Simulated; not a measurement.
## Band-structure calculation of GaP

GaP (Pnma, 8 atoms in the cell), computed with DFT PBE, scalar-relativistic, plane waves, PAW, no spin polarisation.

The structure was made by a generator, so it may or may not be a known phase. Figures and captions count atoms from 1; the log counts them from 0 in places.

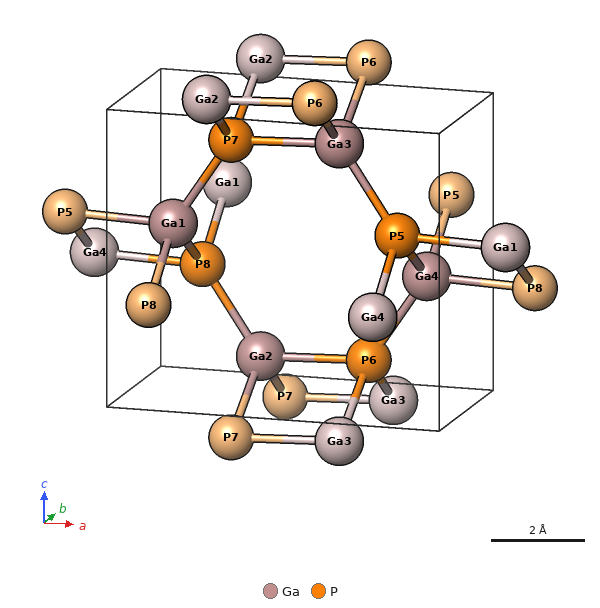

*The structure as given in the input (ball-and-stick view of the cell of the calculation, seen slightly off an axis; neighbours outside the cell are drawn fainter; atoms are numbered from 1 in the order of the input).*

Near neighbours in the crystal (not all of them lie inside the picture): Ga has 4 P at 2.35 to 2.44 Å; P has 4 Ga at 2.35 to 2.44 Å.

**Results in brief**

| quantity | value |
| --- | --- |
| outcome | converged |
| space group (tolerance 0.01 Å) | Pnma (62) |
| electrons treated | 72 |
| free energy | −18156.9467 eV |
| Fermi energy | 5.612 eV |
| gap on the k-point mesh | 1.02 eV |
| gap on the band path | 1.02 eV |
| pressure | −0.01 GPa |
| largest force (length of the vector) | 0.008 eV/Å |
| hardware | 1 thread of Arm Neoverse V2, 24 GiB of memory available, shared host |
| wall time | 3.6 min |
| peak memory | 1.1 GiB |

**The input**
```yaml
crystal:
  lattice:
    - [7.5094573872, 0.0, 0.0]
    - [0.0, 3.9444028409, 0.0]
    - [0.0, 0.0, 6.6063087692]
  atoms:
    - { symbol: Ga, position: [0.158963854, 0.25, 0.5957752624] }
    - { symbol: Ga, position: [0.341036146, 0.75, 0.0957752624] }
    - { symbol: Ga, position: [0.658963854, 0.25, 0.9042247376] }
    - { symbol: Ga, position: [0.841036146, 0.75, 0.4042247376] }
    - { symbol: P, position: [0.8337715812, 0.25, 0.6092077657] }
    - { symbol: P, position: [0.6662284188, 0.75, 0.1092077657] }
    - { symbol: P, position: [0.3337715812, 0.25, 0.8907922343] }
    - { symbol: P, position: [0.1662284188, 0.75, 0.3907922343] }
basis:
  ecutwfc: 420
kpoints:
  mp_grid: { grid: [4, 8, 4] }
  band_path:
    path:
      - [[0.0, 0.0, 0.0], [0.5, 0.0, 0.0], [0.5, 0.5, 0.0], [0.0, 0.5, 0.0], [0.0, 0.0, 0.0], [0.0, 0.0, 0.5], [0.5, 0.0, 0.5], [0.5, 0.5, 0.5], [0.0, 0.5, 0.5], [0.0, 0.0, 0.5]]
      - [[0.5, 0.0, 0.0], [0.5, 0.0, 0.5]]
      - [[0.0, 0.5, 0.0], [0.0, 0.5, 0.5]]
      - [[0.5, 0.5, 0.0], [0.5, 0.5, 0.5]]
    npoints: 14
hamiltonian:
  xc: pbe
scf:
  occupations: { method: gaussian, width: 0.02 }
  n_extra_bands: 20
output:
  forces: true
  stress: true
  eigenvalues: true
  populations: true
  dos: { projected: true, de: 0.02, nscf_kmesh: { grid: [6, 12, 6] } }
  bader: true
  write_density: true
  write_potential: true
  elf: true
  volumetric_format: npy
```

Run as:
```bash
dft run input.yaml --threads 1 --pin off --max-ram 2560MiB --backend cpu --events-out ev --progress --plain --runs-dir out
```

**Log**
```
scf.n_extra_bands = 20 over 36 filled bands (N_el = 72.0): the run solves 56 bands
Engine: dft, aarch64-unknown-linux-gnu
Pseudopotentials: kind: paw
Pseudopotential: Ga, paw, valence charge 13, recommended cutoff 420 eV (normal), Ga.paw
Pseudopotential: P, paw, valence charge 5, recommended cutoff 420 eV (normal), P.paw
Functional definition: PBE
  parameter kappa = 0.804
  parameter beta = 0.06672455060314922
  exchange = pbe_x(kappa = kappa, mu = beta*pi^2/3)
  correlation = pbe_c(beta = beta)
Crystal: 8 atoms, lattice volume = 195.681 Å³
Basis set: ecut = 420 eV, 3819 PW (Γ), exchange–correlation on 108×54×90 points (8 copies of the dense FFT grid, shifted against one another)
Bands: 56, of which v1, the nominal top of the filled ones, is band 36 counted from 1 (35 counted from 0)
Symmetry: 8 space group operations
Space group: Pnma (ITA 62), of the structure as read, at distance tolerance 5.8e-5 Å
k-points: 45 of 128
Non-local potential: Ga, projectors of the file, l = 0: 2, l = 1: 2, l = 2: 3, l = 3: 1
Non-local potential: P, projectors of the file, l = 0: 2, l = 1: 2, l = 2: 2
PAW form: soft (Blöchl's): semilocal exchange-correlation on the pseudo side does not see the compensation charge
PAW one-centre angular grid: Ga, 590 points (default); XC on 64 Gauss nodes
PAW one-centre angular grid: P, 110 points (default); XC on 64 Gauss nodes
Initial density: superposition of atomic densities (neutral atoms: chi_scale 0, normalization atom), corrected by the library's trained network
Initial wavefunctions: pseudopotential atomic-orbital guess
Functional: x = pbe(κ = 0.804, μ = 0.2195149727645171), c = pbe(β = 0.06672455060314922)
SCF iter   1: F=—  HF=-18156.952514 eV  |F-HF|=—  |Δ(HF+E_count)|=         —  Δρ=1.40e-3  dr2=4.76e-3  ethr=1.77e-3  ⟨swp⟩=6.9  Hψ=12044  notcnv=0  defer=186
preconditioner: auto → Resta (q_TF=auto, 2.310 Å⁻¹)  ε∞=3.0  [insulator: Δε(μ)=1.022 eV  Ē_g=15.920 eV  σ=0.020 eV  W_gap=1.00  n_scr=38 (ndim 8)  ℏωp=22.5 eV  f_vac=0.140  D(μ)=0.00/eV (n_scr^D=0)  ε∞_Penn≈3.0]
SCF iter   2: F=—  HF=-18156.946063 eV  |F-HF|=—  |Δ(HF+E_count)|=   6.45e-3  Δρ=1.15e-3  dr2=1.94e-3  ethr=6.61e-6  ⟨swp⟩=3.0  Hψ=5108  notcnv=0  defer=636
SCF iter   3: F=—  HF=-18156.946212 eV  |F-HF|=—  |Δ(HF+E_count)|=   1.48e-4  Δρ=4.36e-4  dr2=6.21e-4  ethr=2.69e-6  ⟨swp⟩=2.0  Hψ=2946  notcnv=0  defer=636
SCF iter   4: F=—  HF=-18156.946542 eV  |F-HF|=—  |Δ(HF+E_count)|=   3.30e-4  Δρ=1.89e-4  dr2=7.69e-5  ethr=8.62e-7  ⟨swp⟩=2.0  Hψ=2503  notcnv=0  defer=636
SCF iter   5: F=—  HF=-18156.946668 eV  |F-HF|=—  |Δ(HF+E_count)|=   1.26e-4  Δρ=8.64e-5  dr2=1.38e-5  ethr=1.07e-7  ⟨swp⟩=2.0  Hψ=3466  notcnv=0  defer=636
SCF iter   6: F=—  HF=-18156.946695 eV  |F-HF|=—  |Δ(HF+E_count)|=   2.67e-5  Δρ=9.63e-6  dr2=1.97e-7  ethr=1.92e-8  ⟨swp⟩=3.0  Hψ=3965  notcnv=0  defer=636
SCF iter   7: F=-18156.946695 eV  HF=-18156.946695 eV  |F-HF|=6.04e-8  |Δ(HF+E_count)|=   5.85e-7  Δρ=5.83e-6  dr2=3.81e-8  ethr=1.39e-10  ⟨swp⟩=18.2  Hψ=20584  notcnv=0
SCF 1 converged in 7 iterations: F = -18156.946695 eV  dr2 = 3.81e-8
  greatest PAW one-centre occupation: 0.994 electrons in one spin orbital (limit 2), on the Ga atom at site 3 (counted from 0), in its partial waves of l = 2
NSCF: frozen V_eff on 172 k-points
NSCF: frozen V_eff on 112 k-points
SCF converged after 7 iterations
Free energy (F): -18156.946695 eV
Harris-Foulkes:  -18156.946695 eV  (|F-HF|=6.04e-8)
Internal energy: -18156.946695 eV  (E = F + TS)
E sigma→0 (E₀):  -18156.946695 eV
Fermi energy:    5.612362 eV
--- Per-component energies (eV) ---
  E_band       = -374.881212
  E_kinetic    = 740.268816
  E_local      = -9989.917214  (includes V_loc(G=0)·N_el)
  E_nonlocal   = 1835.646610
  E_hartree    = 4594.351139
  E_xc         = -520.058970
  E_vxc        = -471.879466  (∫ρ·V_xc dr)
  E_paw        = -10234.353933  (= ΣΔE_a)
  E_vpaw       = -1677.715097  (= ΣTr[D̂ρ^β])
  E_aug_tail   = -0.000438  (compensation charges beyond the density's cutoff)
  E_ewald      = -4582.882705
  E_smearing   = -0.000000  (= −TS)
  E_closure    = -0.000000  (closes the sum)
  Σ components = -18156.946695   (vs F -18156.946695, Δ=0.00e0)
--- Forces (eV/Å), atoms counted from 1 ---
  atom   1  Ga     0.00266491     0.00000000    -0.00234568
  atom   2  Ga    -0.00266491     0.00000000    -0.00234568
  atom   3  Ga     0.00266491     0.00000000     0.00234568
  atom   4  Ga    -0.00266491     0.00000000     0.00234568
  atom   5  P      0.00816164     0.00000000    -0.00201321
  atom   6  P     -0.00816164     0.00000000    -0.00201321
  atom   7  P      0.00816164     0.00000000     0.00201321
  atom   8  P     -0.00816164     0.00000000     0.00201321
  max |Σ_I F_I| component: 1.73e-18 eV/Å
--- Stress (GPa, compression-positive) ---
       -0.007252       0.000000       0.000000
        0.000000      -0.027975       0.000000
        0.000000       0.000000       0.005716
  P = ⅓ Tr σ = -0.0098 GPa (-0.098 kbar)
--- Band table (eV; the first three rows and the last of 45) ---
  k-point 0: bands = ["-9.6209", "-9.5902", "-9.5209", "-9.5078", "-9.5005", "-9.4837", "-9.4836", "-9.4822", "-9.4729", "-9.4643", "-9.4576", "-9.4554", "-9.4486", "-9.4485", "-9.4288", "-9.4246", "-9.4037", "-9.4035", "-9.3799", "-9.3772", "-7.0529", "-5.8298", "-5.2260", "-4.2030", "-1.1425", "-1.1283", "0.8762", "1.1410", "1.6903", "2.3947", "3.5136", "3.8829", "4.4876", "4.5654", "4.6089", "5.1035", "6.4075", "6.5322", "6.8393", "7.9022", "8.3141", "8.9999", "9.0966", "9.2985", "9.5304", "9.7087", "10.4064", "10.8360", "11.5901", "11.8726", "12.2760", "13.0087", "13.0262", "13.3369", "13.7897", "14.2982"]
  k-point 1: bands = ["-9.6170", "-9.5955", "-9.5241", "-9.5160", "-9.4970", "-9.4781", "-9.4779", "-9.4778", "-9.4777", "-9.4608", "-9.4587", "-9.4569", "-9.4504", "-9.4503", "-9.4282", "-9.4252", "-9.4036", "-9.4032", "-9.3794", "-9.3775", "-6.9212", "-6.0863", "-5.0870", "-4.3234", "-1.5380", "-0.1366", "0.0383", "1.9887", "2.2057", "2.5253", "3.3025", "3.3108", "4.0263", "4.0702", "4.3164", "4.8794", "6.5990", "6.7632", "7.6731", "7.6742", "8.4329", "8.4908", "9.1924", "9.7082", "10.1468", "10.3895", "10.4009", "11.0234", "11.0607", "11.2479", "12.2943", "12.5627", "12.9506", "13.3212", "13.3593", "14.2821"]
  k-point 2: bands = ["-9.6069", "-9.6069", "-9.5245", "-9.5245", "-9.4880", "-9.4880", "-9.4724", "-9.4724", "-9.4679", "-9.4679", "-9.4570", "-9.4570", "-9.4528", "-9.4528", "-9.4267", "-9.4267", "-9.4032", "-9.4032", "-9.3784", "-9.3784", "-6.5573", "-6.5573", "-4.7173", "-4.7173", "-1.0651", "-1.0651", "1.6051", "1.6051", "2.7040", "2.7040", "2.8766", "2.8766", "3.6391", "3.6391", "4.4133", "4.4133", "6.7441", "6.7441", "7.7912", "7.7912", "8.7477", "8.7477", "9.9418", "9.9418", "10.0499", "10.0499", "10.4874", "10.4874", "11.7100", "11.7100", "11.8580", "11.8580", "12.9550", "12.9550", "14.0741", "14.0741"]
  k-point 44: bands = ["-9.5860", "-9.5860", "-9.5860", "-9.5860", "-9.4792", "-9.4792", "-9.4792", "-9.4792", "-9.4519", "-9.4519", "-9.4519", "-9.4519", "-9.4268", "-9.4268", "-9.4268", "-9.4268", "-9.3952", "-9.3952", "-9.3952", "-9.3952", "-4.9247", "-4.9247", "-4.9247", "-4.9247", "-1.1995", "-1.1995", "-1.1995", "-1.1995", "2.7143", "2.7143", "2.7143", "2.7143", "3.0866", "3.0866", "3.0866", "3.0866", "7.2545", "7.2545", "7.2545", "7.2545", "9.2690", "9.2690", "9.2690", "9.2690", "11.3439", "11.3439", "11.3439", "11.3439", "11.8751", "11.8751", "11.8751", "11.8751", "15.0832", "15.0832", "15.0832", "15.0832"]
--- Löwdin populations: 8 sites ---
  site symbol       q [e]
     0     Ga     12.8921
     1     Ga     12.8921
     2     Ga     12.8921
     3     Ga     12.8921
     4      P      5.0459
     5      P      5.0459
     6      P      5.0459
     7      P      5.0459
  spilling = 0.003445 (of n_electrons = 72.000000)
--- Bader charges: 8 sites ---
  site symbol  charge [e]  shift [e]
     0     Ga      0.8480     0.0007
     1     Ga      0.8479     0.0007
     2     Ga      0.8479     0.0007
     3     Ga      0.8480     0.0007
     4      P     -0.8480     0.0007
     5      P     -0.8479     0.0007
     6      P     -0.8479     0.0007
     7      P     -0.8479     0.0007
  estimated error of the sums over rays = 3.8e-4 e
```

**File bader_charges.tsv**
```
# site	symbol	x_ang	y_ang	z_ang	partial_charge_e	electrons	volume_ang3	relative_density_drop	shared_charge_e	partial_wave_shift_e
# quadrature_error_electrons = 3.8e-4
0	Ga	1.1937	0.9861	3.9359	0.84795	30.15205	17.26	-	0.84795	0.00070
1	Ga	2.5610	2.9583	0.6327	0.84793	30.15207	17.26	-	0.84793	0.00070
2	Ga	4.9485	0.9861	5.9736	0.84794	30.15206	17.26	-	0.84794	0.00070
3	Ga	6.3157	2.9583	2.6704	0.84796	30.15204	17.26	-	0.84796	0.00070
4	P	6.2612	0.9861	4.0246	-0.84796	15.84796	30.02	-	-0.84796	0.00070
5	P	5.0030	2.9583	0.7215	-0.84794	15.84794	30.02	-	-0.84794	0.00070
6	P	2.5064	0.9861	5.8848	-0.84794	15.84794	30.02	-	-0.84794	0.00070
7	P	1.2483	2.9583	2.5817	-0.84794	15.84794	30.02	-	-0.84794	0.00070
```

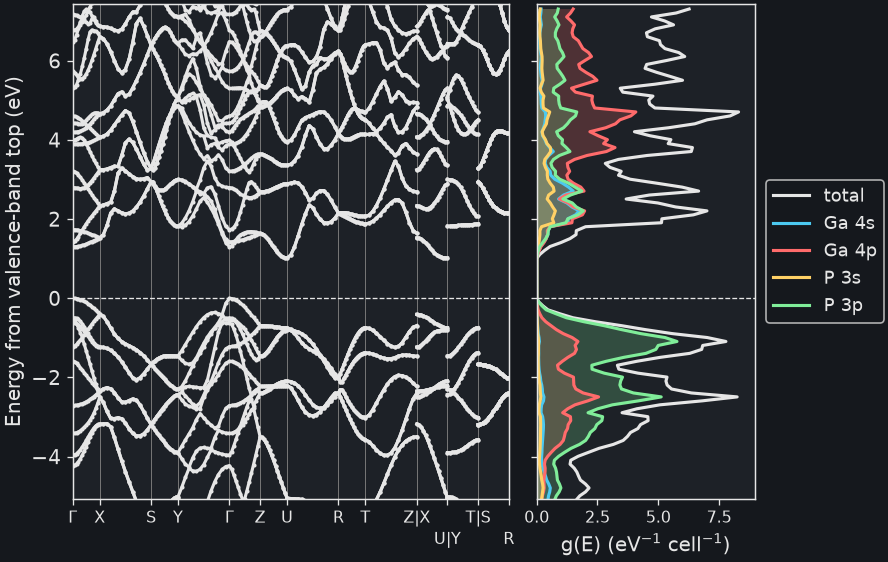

*Band structure along Γ–X–S–Y–Γ–Z–U–R–T–Z|X–U|Y–T|S–R and density of states (projected on Löwdin-orthogonalised atomic shells), with energies from the valence-band top.*

There is a gap of 1.02 eV on this path, indirect, from Γ to U.

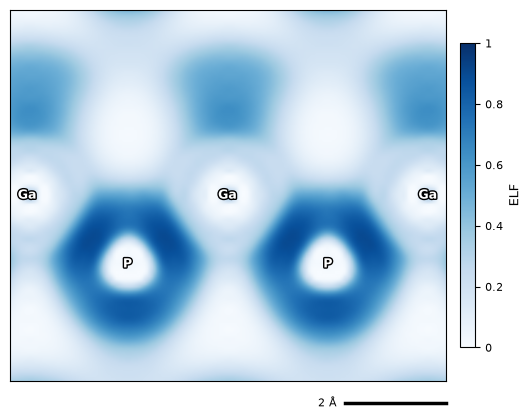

*ELF on the (100) plane of the conventional cell.*

The plane passes through Ga and P nuclei. Ga–P (2.39 Å): the ELF is about 0.75 at the midpoint. The plotted fields are those of the smooth pseudo-waves, so they aren't physical inside the PAW spheres.

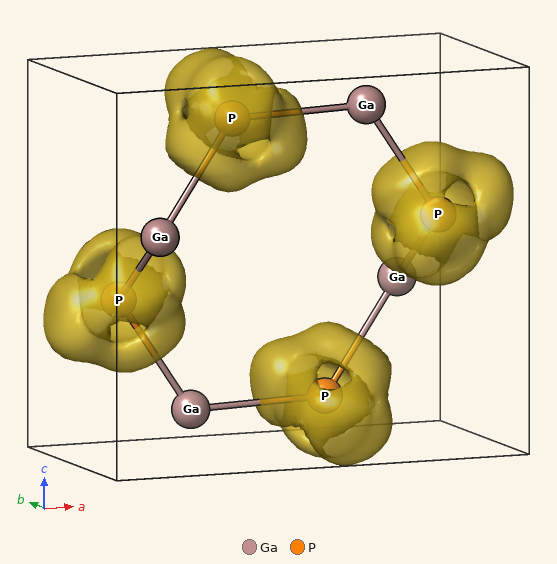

*Isosurface of the ELF at 0.75 (yellow), seen slightly off an axis. Only the valence region is drawn (cores and ρ < 0.01 e/Å³ removed). Sticks mark near contacts. The outline is the cell set on symmetry axes.*

Profiles from the grid: Ga–P (2.35 Å): the ELF is about 0.75 at the midpoint. Ga–P (2.39 Å): the ELF is about 0.75 at the midpoint.
